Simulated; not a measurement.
NaFeAs: geometry relaxation (part 1 of 3)

- system: NaFeAs (P4/nmm, 12 atoms in the cell)
- method: DFT, PBE, plane waves, PAW, spin-polarised

Figures and captions count atoms from 1; the log counts them from 0 in places.

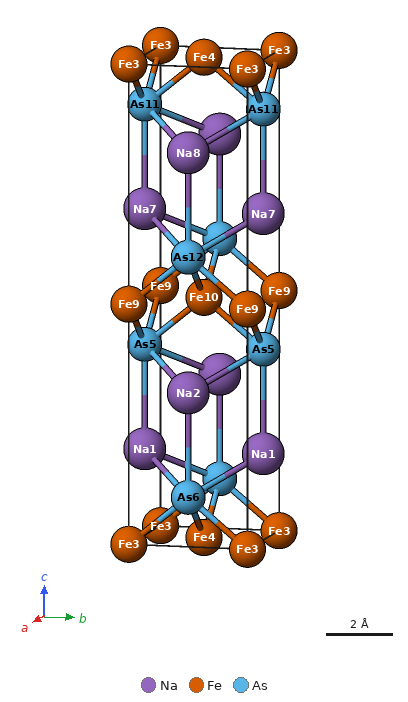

The input geometry (ball-and-stick view of the cell of the calculation, seen slightly off an axis; atoms are numbered from 1 in the order of the input).

## The input
```yaml
crystal:
  lattice:
    - [3.7269127248, 0.0, 0.0]
    - [0.0, 3.7269127248, 0.0]
    - [0.0, 0.0, 14.7738809189]
  atoms:
    - { symbol: Na, position: [0.5, 0.0, 0.1795120561] }
    - { symbol: Na, position: [0.0, 0.5, 0.32048802] }
    - { symbol: Fe, position: [0.0, 0.0, 0.0], spin: 1.89 }
    - { symbol: Fe, position: [0.5, 0.5, 0.0], spin: 1.89 }
    - { symbol: As, position: [0.5, 0.0, 0.3970139822] }
    - { symbol: As, position: [0.0, 0.5, 0.1029858421] }
    - { symbol: Na, position: [0.5, 0.0, 0.67951198] }
    - { symbol: Na, position: [0.0, 0.5, 0.8204879439] }
    - { symbol: Fe, position: [0.0, 0.0, 0.5], spin: -1.89 }
    - { symbol: Fe, position: [0.5, 0.5, 0.5], spin: -1.89 }
    - { symbol: As, position: [0.5, 0.0, 0.8970141579] }
    - { symbol: As, position: [0.0, 0.5, 0.6029860178] }
basis:
  ecutwfc: 300
  ecutrho_ratio: 4
kpoints:
  mp_grid: { grid: [4, 4, 1] }
hamiltonian:
  xc: pbe
scf:
  occupations: { method: gaussian, width: 0.05 }
output:
  forces: true
  stress: true
  eigenvalues: true
  populations: true
magnetization:
  spin_polarized: true
relax:
  f_tol: 0.01
  max_steps: 40
  cell: { stress_tol: 0.1, fix: [volume] }
```

Machine: 1 thread of Arm Neoverse V1, 24 GiB of memory available, shared host.

Command:
```bash
dft run input.yaml --threads 1 --pin off --max-ram 2560MiB --backend cpu --events-out ev --progress --plain --runs-dir out
```

## Output
```
Warning: basis.ecutwfc = 300 eV is below the records' recommended 420 eV, and the density's cutoff is lower with it unless basis.ecutrho_ratio is high enough to keep the records' density cutoff: compare with a run at a higher cutoff
Warning: basis.ecutrho_ratio = 4 (ecutrho = 1200 eV) is below the records' recommended 1680 eV
Engine: dft, aarch64-unknown-linux-gnu
Pseudopotentials: kind: paw
Pseudopotential: Na, paw, valence charge 9, recommended cutoff 420 eV (normal), Na.paw
Pseudopotential: Fe, paw, valence charge 16, recommended cutoff 420 eV (normal), Fe.paw
Pseudopotential: As, paw, valence charge 15, recommended cutoff 420 eV (normal), As.paw
Functional definition: PBE
  parameter kappa = 0.804
  parameter beta = 0.06672455060314922
  exchange = pbe_x(kappa = kappa, mu = beta*pi^2/3)
  correlation = pbe_c(beta = beta)
Crystal: 12 atoms, lattice volume = 205.207 Å³
Basis set: ecut = 300 eV, 2449 PW (Γ), exchange–correlation on 48×48×180 points (8 copies of the dense FFT grid, shifted against one another)
Bands: 101, of which v1, the nominal top of the filled ones, is band 80 counted from 1 (79 counted from 0)
Symmetry: 16 space group operations
Space group: P4/nmm (ITA 129), of the structure as read, at distance tolerance 5.9e-5 Å
Magnetic group: BNS 129.420 (UNI 1080), of the structure as read, at distance tolerance 5.9e-5 Å
k-points: 6 of 16
Non-local potential: Na, projectors of the file, l = 0: 3, l = 1: 2, l = 2: 1
Non-local potential: Fe, projectors of the file, l = 0: 3, l = 1: 2, l = 2: 3, l = 3: 1
Non-local potential: As, projectors of the file, l = 0: 2, l = 1: 2, l = 2: 3, l = 3: 1
PAW form: soft (Blöchl's): semilocal exchange-correlation on the pseudo side does not see the compensation charge
PAW one-centre angular grid: Na, 110 points (default); XC on 64 Gauss nodes
PAW one-centre angular grid: Fe, 590 points (default); XC on 64 Gauss nodes
PAW one-centre angular grid: As, 590 points (default); XC on 64 Gauss nodes
Initial density: superposition of atomic densities (chi_scale 0.1, normalization cell, long waves kept (reshape's long-wave potential 0.21 eV rms))
Starting moments: Σ|m| = 7.56 μB on 4 of 12 sites
Starting magnetic order: antiferromagnet; a translation exchanges its spin sublattices: spin-degenerate at every k-point
Initial wavefunctions: pseudopotential atomic-orbital guess
Functional: x = pbe(κ = 0.804, μ = 0.2195149727645171), c = pbe(β = 0.06672455060314922)
WARN: the translation (0, 0, 0.5) carries every atom to within crystal.symmetry.tolerance of an atom of its element with the starting moment reversed, but both spin channels are solved: site 4 translated lies 1.76e-7 (fractional; 2.60e-6 Å) from site 10 (counted from 0 in this solve's list of atoms, which can differ from the deck's where the deck declares a space group, asks for a supercell or sets defects), and one channel is solved only where every such distance is under 5.68e-14 (fractional). A two-channel solve makes about twice the Hamiltonian applications of a one-channel solve. Where the deck types every atom, coordinates typed digit for digit as the partner's plus the translation, between 0 and 1 (0.2553 and 0.7553), lie under that distance; relaxed ones, or ones converted from Cartesian, may not. crystal.symmetry.spin_inversion_symmetry: false solves both channels without this notice (see the input reference for what else it changes)
iter 1 solved again at ethr=3.00e-3 eV; its pass at ethr=3.10e-3 eV (dr2=4.80e0 eV) is discarded
SCF iter   1: F=—  HF=-43290.907491 eV  |F-HF|=—  |Δ(HF+E_count)|=         —  Δρ=2.78e-2 (↑2.78e-2 ↓2.78e-2)  dr2=4.81e0  dr2_m=3.76e-1  M=-0.000 μB ∫|m|=7.661 μB  β_m=0.30  ethr=3.00e-3  ⟨swp⟩=1.8  Hψ=5085  notcnv=0
Mixer restart at iter 1: flushing history
preconditioner: auto → Kerker (q_TF=auto, 2.617 Å⁻¹)  [metal: Δε(μ)=0.032 eV  Ē_g=7.354 eV  σ=0.050 eV  W_gap=0.35  n_scr=68 (ndim 8)  ℏωp=19.4 eV  f_vac=0.010  D(μ)=11.56/eV (n_scr^D=102)]
spin=Collinear: Kerker preconditioning applied to the charge; magnetization (m = ρ↑ − ρ↓) channel mixes plain (no charge-response kernel on spin).
SCF iter   2: F=—  HF=-43291.397135 eV  |F-HF|=—  |Δ(HF+E_count)|=   4.90e-1  Δρ=2.16e-2 (↑2.16e-2 ↓2.16e-2)  dr2=3.64e0  dr2_m=2.05e-1  M=-0.000 μB ∫|m|=7.595 μB  β_m=0.65  ethr=3.00e-3  ⟨swp⟩=2.0  Hψ=1416  notcnv=0
preconditioner: auto → Resta (q_TF=auto, 2.617 Å⁻¹)  ε∞=7.9  [insulator: Δε(μ)=0.075 eV  Ē_g=7.406 eV  σ=0.050 eV  W_gap=0.65  n_scr=68 (ndim 8)  ℏωp=19.4 eV  f_vac=0.015  D(μ)=8.15/eV (n_scr^D=68)  ε∞_Penn≈7.9]
spin=Collinear: Resta preconditioning applied to the charge; magnetization (m = ρ↑ − ρ↓) channel mixes plain (no charge-response kernel on spin).
SCF iter   3: F=—  HF=-43293.445418 eV  |F-HF|=—  |Δ(HF+E_count)|=    2.05e0  Δρ=1.07e-2 (↑1.07e-2 ↓1.07e-2)  dr2=4.90e-1  dr2_m=2.29e-2  M=-0.000 μB ∫|m|=7.545 μB  β_m=0.66  ethr=2.27e-3  ⟨swp⟩=3.2  Hψ=2201  notcnv=0  defer=50
SCF iter   4: F=—  HF=-43293.215762 eV  |F-HF|=—  |Δ(HF+E_count)|=   2.30e-1  Δρ=4.21e-3 (↑4.21e-3 ↓4.21e-3)  dr2=2.28e-1  dr2_m=1.21e-3  M=0.000 μB ∫|m|=7.524 μB  β_m=0.65  ethr=3.07e-4  ⟨swp⟩=2.2  Hψ=2360  notcnv=0  defer=146
SCF iter   5: F=—  HF=-43293.164407 eV  |F-HF|=—  |Δ(HF+E_count)|=         —  Δρ=1.68e-3 (↑1.68e-3 ↓1.67e-3)  dr2=1.57e-2  dr2_m=8.12e-5  M=-0.000 μB ∫|m|=7.559 μB  β_m=0.65  ethr=1.43e-4  ⟨swp⟩=2.0  Hψ=1622  notcnv=0  defer=146
SCF iter   6: F=—  HF=-43293.178258 eV  |F-HF|=—  |Δ(HF+E_count)|=   1.39e-2  Δρ=1.37e-3 (↑1.36e-3 ↓1.37e-3)  dr2=1.42e-2  dr2_m=1.09e-4  M=0.000 μB ∫|m|=7.574 μB  β_m=0.83  ethr=9.84e-6  ⟨swp⟩=1.7  Hψ=1498  notcnv=0  defer=144
SCF iter   7: F=—  HF=-43293.184043 eV  |F-HF|=—  |Δ(HF+E_count)|=   5.79e-3  Δρ=2.12e-4 (↑1.87e-4 ↓2.12e-4)  dr2=4.03e-4  dr2_m=9.73e-6  M=-0.002 μB ∫|m|=7.583 μB  β_m=0.86  ethr=8.85e-6  ⟨swp⟩=2.0  Hψ=1605  notcnv=0  defer=144
SCF iter   8: F=—  HF=-43293.184146 eV  |F-HF|=—  |Δ(HF+E_count)|=   1.02e-4  Δρ=3.17e-4 (↑3.17e-4 ↓2.29e-4)  dr2=7.42e-4  dr2_m=1.35e-5  M=0.006 μB ∫|m|=7.582 μB  β_m=0.86  ethr=2.52e-7  ⟨swp⟩=2.1  Hψ=2134  notcnv=0  defer=144
SCF iter   9: F=—  HF=-43293.184172 eV  |F-HF|=—  |Δ(HF+E_count)|=   2.58e-5  Δρ=2.36e-4 (↑1.79e-4 ↓2.36e-4)  dr2=4.50e-4  dr2_m=7.75e-6  M=-0.004 μB ∫|m|=7.582 μB  β_m=0.80  ethr=2.52e-7  ⟨swp⟩=2.0  Hψ=1437  notcnv=0  defer=144
SCF iter  10: F=—  HF=-43293.184180 eV  |F-HF|=—  |Δ(HF+E_count)|=   8.33e-6  Δρ=3.05e-5 (↑2.88e-5 ↓3.05e-5)  dr2=1.15e-5  dr2_m=2.28e-7  M=0.000 μB ∫|m|=7.582 μB  β_m=0.75  ethr=2.52e-7  ⟨swp⟩=2.0  Hψ=1412  notcnv=0  defer=144
SCF iter  11: F=—  HF=-43293.183977 eV  |F-HF|=—  |Δ(HF+E_count)|=   2.03e-4  Δρ=1.30e-5 (↑1.18e-5 ↓1.30e-5)  dr2=1.84e-6  dr2_m=2.40e-8  M=-0.000 μB ∫|m|=7.582 μB  β_m=0.84  ethr=7.21e-9  ⟨swp⟩=2.0  Hψ=1982  notcnv=0  defer=144
SCF iter  12: F=—  HF=-43293.183977 eV  |F-HF|=—  |Δ(HF+E_count)|=   5.85e-7  Δρ=8.11e-6 (↑8.00e-6 ↓8.11e-6)  dr2=5.18e-7  dr2_m=1.64e-8  M=-0.000 μB ∫|m|=7.582 μB  β_m=0.82  ethr=1.15e-9  ⟨swp⟩=2.0  Hψ=1934  notcnv=0  defer=144
SCF iter  13: F=—  HF=-43293.183977 eV  |F-HF|=—  |Δ(HF+E_count)|=   6.02e-8  Δρ=3.78e-6 (↑3.24e-6 ↓3.78e-6)  dr2=1.10e-7  dr2_m=1.97e-9  M=-0.000 μB ∫|m|=7.582 μB  β_m=0.91  ethr=3.24e-10  ⟨swp⟩=2.0  Hψ=1922  notcnv=0  defer=144
SCF iter  14: F=—  HF=-43293.183977 eV  |F-HF|=—  |Δ(HF+E_count)|=   1.38e-8  Δρ=9.55e-7 (↑9.55e-7 ↓9.54e-7)  dr2=8.36e-9  dr2_m=7.26e-11  M=0.000 μB ∫|m|=7.582 μB  β_m=0.88  ethr=6.89e-11  ⟨swp⟩=2.0  Hψ=1467  notcnv=0  defer=144
SCF iter  15: F=-43293.183977 eV  HF=-43293.183977 eV  |F-HF|=1.72e-9  |Δ(HF+E_count)|=  4.37e-11  Δρ=3.93e-7 (↑3.93e-7 ↓3.42e-7)  dr2=1.84e-9  dr2_m=1.39e-11  M=-0.000 μB ∫|m|=7.582 μB  ethr=5.23e-12  ⟨swp⟩=6.3  Hψ=4249  notcnv=0
SCF 1 converged in 15 iterations: F = -43293.183977 eV  dr2 = 1.84e-9
  greatest PAW one-centre occupation: 1.003 electrons in one spin orbital (limit 2), on the Fe atom at site 3 (counted from 0), in its partial waves of l = 1
relax step   1: F+E_penalty+E_count = -43293.18397725 eV  Δ(F+E_penalty+E_count) = +0.000e0 eV  max|allowed force component| = 1.750e-1 eV/Å  Δτ_max = 0.0000 Å  P = +2.719 GPa  Ω = 205.207 Å³  fix = [volume]  reactions: volume +2.719 GPa  (15 SCF iters, dr2 threshold 1.00e-7 eV, accepted)
Basis set: ecut = 300 eV, 2441 PW (Γ), exchange–correlation on 48×48×180 points (8 copies of the dense FFT grid, shifted against one another)
Initial density: handed on by an earlier stage of this run
Starting moments: Σ|m| = 7.56 μB on 4 of 12 sites; this step starts from the density that it was given
Initial wavefunctions: those handed on with the density
the translation (0, 0, 0.5) carries every atom to within crystal.symmetry.tolerance of an atom of its element with the starting moment reversed, but both spin channels are solved: site 0 translated lies 5.13e-7 (fractional; 7.50e-6 Å) from site 6 (counted from 0 in this solve's list of atoms, which can differ from the deck's where the deck declares a space group, asks for a supercell or sets defects), and one channel is solved only where every such distance is under 5.68e-14 (fractional). A two-channel solve makes about twice the Hamiltonian applications of a one-channel solve. Where the deck types every atom, coordinates typed digit for digit as the partner's plus the translation, between 0 and 1 (0.2553 and 0.7553), lie under that distance; relaxed ones, or ones converted from Cartesian, may not. crystal.symmetry.spin_inversion_symmetry: false solves both channels without this notice (see the input reference for what else it changes)
iter 1 solved again at ethr=3.70e-6 eV; its pass at ethr=3.10e-3 eV (dr2=5.92e-3 eV) is discarded
SCF iter   1: F=—  HF=-43293.191236 eV  |F-HF|=—  |Δ(HF+E_count)|=         —  Δρ=1.06e-3 (↑1.06e-3 ↓1.06e-3)  dr2=5.94e-3  dr2_m=2.30e-4  M=-0.000 μB ∫|m|=7.593 μB  β_m=0.65  ethr=3.70e-6  ⟨swp⟩=2.3  Hψ=4750  notcnv=0
preconditioner: auto → Resta (q_TF=auto, 2.617 Å⁻¹)  ε∞=7.7  [insulator: Δε(μ)=0.198 eV  Ē_g=7.514 eV  σ=0.050 eV  W_gap=0.75  n_scr=68 (ndim 8)  ℏωp=19.4 eV  f_vac=0.073  D(μ)=4.64/eV (n_scr^D=28)  ε∞_Penn≈7.7]
spin=Collinear: Resta preconditioning applied to the charge; magnetization (m = ρ↑ − ρ↓) channel mixes plain (no charge-response kernel on spin).
SCF iter   2: F=—  HF=-43293.190332 eV  |F-HF|=—  |Δ(HF+E_count)|=   9.04e-4  Δρ=5.34e-4 (↑5.33e-4 ↓5.34e-4)  dr2=1.22e-3  dr2_m=2.52e-5  M=-0.000 μB ∫|m|=7.594 μB  β_m=0.49  ethr=3.70e-6  ⟨swp⟩=2.0  Hψ=1583  notcnv=0
SCF iter   3: F=—  HF=-43293.190769 eV  |F-HF|=—  |Δ(HF+E_count)|=   4.37e-4  Δρ=2.57e-4 (↑2.57e-4 ↓2.57e-4)  dr2=2.93e-4  dr2_m=2.48e-5  M=-0.000 μB ∫|m|=7.598 μB  β_m=0.61  ethr=7.61e-7  ⟨swp⟩=2.1  Hψ=2126  notcnv=0
SCF iter   4: F=—  HF=-43293.191084 eV  |F-HF|=—  |Δ(HF+E_count)|=   3.15e-4  Δρ=1.54e-4 (↑1.54e-4 ↓1.54e-4)  dr2=1.79e-4  dr2_m=7.59e-6  M=-0.000 μB ∫|m|=7.602 μB  β_m=0.81  ethr=1.83e-7  ⟨swp⟩=2.1  Hψ=1825  notcnv=0
SCF iter   5: F=—  HF=-43293.191311 eV  |F-HF|=—  |Δ(HF+E_count)|=   2.27e-4  Δρ=4.15e-5 (↑4.04e-5 ↓4.15e-5)  dr2=1.13e-5  dr2_m=1.04e-6  M=-0.000 μB ∫|m|=7.606 μB  β_m=0.82  ethr=1.12e-7  ⟨swp⟩=2.0  Hψ=2113  notcnv=0
SCF iter   6: F=—  HF=-43293.191316 eV  |F-HF|=—  |Δ(HF+E_count)|=   4.71e-6  Δρ=1.80e-5 (↑1.80e-5 ↓1.59e-5)  dr2=1.72e-6  dr2_m=1.41e-8  M=0.000 μB ∫|m|=7.607 μB  β_m=0.72  ethr=7.09e-9  ⟨swp⟩=2.2  Hψ=2050  notcnv=0
SCF iter   7: F=—  HF=-43293.191315 eV  |F-HF|=—  |Δ(HF+E_count)|=   3.13e-7  Δρ=1.14e-5 (↑1.06e-5 ↓1.14e-5)  dr2=9.01e-7  dr2_m=1.64e-9  M=-0.000 μB ∫|m|=7.607 μB  β_m=0.86  ethr=1.08e-9  ⟨swp⟩=2.0  Hψ=1903  notcnv=0
SCF iter   8: F=—  HF=-43293.191316 eV  |F-HF|=—  |Δ(HF+E_count)|=   8.79e-7  Δρ=5.18e-6 (↑5.18e-6 ↓3.94e-6)  dr2=1.80e-7  dr2_m=2.86e-9  M=0.000 μB ∫|m|=7.607 μB  β_m=0.85  ethr=5.63e-10  ⟨swp⟩=2.0  Hψ=2041  notcnv=0
SCF iter   9: F=-43293.191316 eV  HF=-43293.191316 eV  |F-HF|=4.18e-7  |Δ(HF+E_count)|=   1.89e-7  Δρ=6.40e-6 (↑6.40e-6 ↓6.40e-6)  dr2=4.47e-7  dr2_m=4.33e-9  M=-0.000 μB ∫|m|=7.606 μB  ethr=1.12e-10  ⟨swp⟩=1.0  Hψ=3347  notcnv=0
SCF 2 converged in 9 iterations: F = -43293.191316 eV  dr2 = 4.47e-7
[... from here on the iterations of each SCF are left out, up to the last one ...]
```

Run time: the run behind this (12 atoms in its input) took 89 s of wall time on one thread of Arm Neoverse V1. The machine was shared, so the time is rough. The program was a development build.
